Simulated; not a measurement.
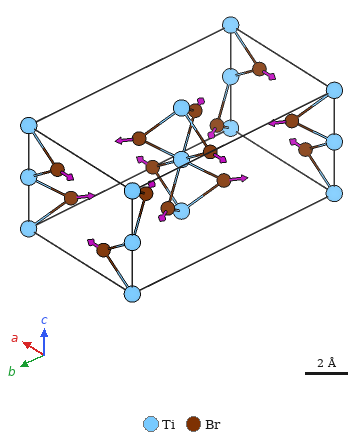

One vibrational mode of solid TiBr$_{3}$ (a generated structure) at the zone centre. The purple arrows give the relative displacements of the atoms. Style: ball-and-stick. Shown: the conventional cell (2 times the calculation's cell), from a free direction. Lengths and directions refer to the drawn axes.

These are results of an electronic-structure code, DFT PBE, scalar-relativistic, plane waves, PAW, not measurements. Settings: plane-wave cutoff 420 eV; k-point mesh 6 × 6 × 6; occupations gaussian; smearing width 0.2 eV; collinear spin.

The frequencies depend somewhat on the k-mesh and the smearing.

### Give the symmetry, activity and frequency of this mode.

This is the A_g mode at 23.3 meV, optical level 10 of 14, counted from below, Raman-active by symmetry. The Ti (2c) and Ti (2a) atoms stay at rest; atoms of one kind move against one another, with no net shift of any sublattice; of the bonds it mainly stretches Br–Ti, all in phase.

The PBE phonon run behind this took 7.4 min of wall time on 4 threads of AMD EPYC 9R45 (Zen 5), with a peak memory of 5.7 GiB. The host was shared, so the time is rough. The program was a development build.
